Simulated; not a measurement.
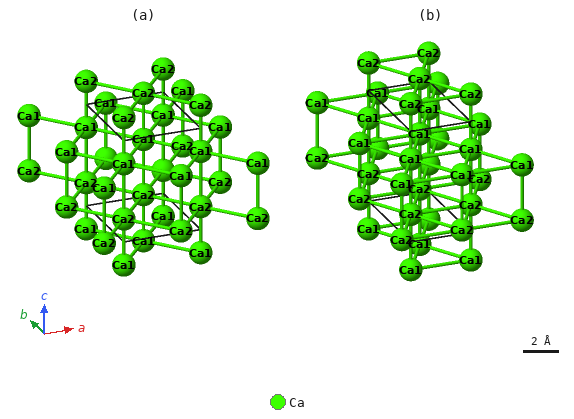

The structure of a crystal of Ca (a generated structure, set up in Cmmm) (coarse preliminary run) before (left) and after (right) a relaxation, at one scale.

The picture is a ball-and-stick view of the conventional cell (2 times the calculation's cell), seen from a free direction. Lengths and directions refer to the drawn axes.

The calculation used DFT PBE, scalar-relativistic, plane waves, PAW.

Input file:
```yaml
crystal:
  lattice:
    - [2.39643136, -2.86747575, 0.0]
    - [2.39643136, 2.86747575, 0.0]
    - [0.0, 0.0, 6.36074835]
  atoms:
    - { symbol: Ca, position: [0.0, 0.0, 0.77254867] }
    - { symbol: Ca, position: [0.0, 0.0, 0.22745133] }
basis:
  ecutwfc: 420
kpoints:
  mp_grid: { grid: [6, 6, 4] }
hamiltonian:
  xc: pbe
scf:
  occupations: { method: gaussian, width: 0.1 }
  lower_state_search: "off"
output:
  forces: true
  stress: true
  eigenvalues: true
relax:
  adjacent_minimum: "off"
  f_tol: 0.04
  max_steps: 70
  cell: { stress_tol: 0.4 }
```

Run as
```bash
dft run input.yaml --threads 1 --pin off --max-ram 2560MiB --backend cpu --events-out ev --progress --plain --runs-dir out
```

Question: What changed between the two?

Answer: After 6 accepted moves (8 points after the start) the energy has fallen by 355 meV per atom. The largest force component goes from 1.2 to 0.0021 eV/Å. The pressure goes from 0.61 to 0.09 GPa. The line search rejected the trial step at point 6 of the run, counted from 0. At 1 point the geometry stayed and the basis and grid were re-selected for the new cell (energy shift of 0.3 meV per atom at most each time). The largest moves relative to the cell, 0.16 Å, are those of Ca1 and Ca2. Ca1 goes along −c. Cell: a 4.793 → 3.746 Å (−21.8 %), b 5.735 → 6.449 Å (+12.5 %), c 6.361 → 6.945 Å (+9.2 %). Volume −4.0 %. Some distances before and after: Ca1–Ca1 4.793 → 3.746 Å, Ca1–Ca2 2.894 → 3.472 Å, Ca1–Ca1 (another image) 3.737 → 3.729 Å, Ca1–Ca2 (another image) 3.467 → 3.473 Å. Among the angles between lasting bonds that change: Ca1–Ca1–Ca1 79.8° → 60.3°, Ca1–Ca1–Ca1 100.2° → 119.7°. The space group, which depends on the tolerance, stays Cmmm (No. 65).

Run time: the PBE cell relaxation behind this (2 atoms in its input) needed 43 s (wall time) on one thread of Arm Neoverse N1, with a peak memory of 0.33 GiB. The host was shared, so the time is rough. The program was a development build.
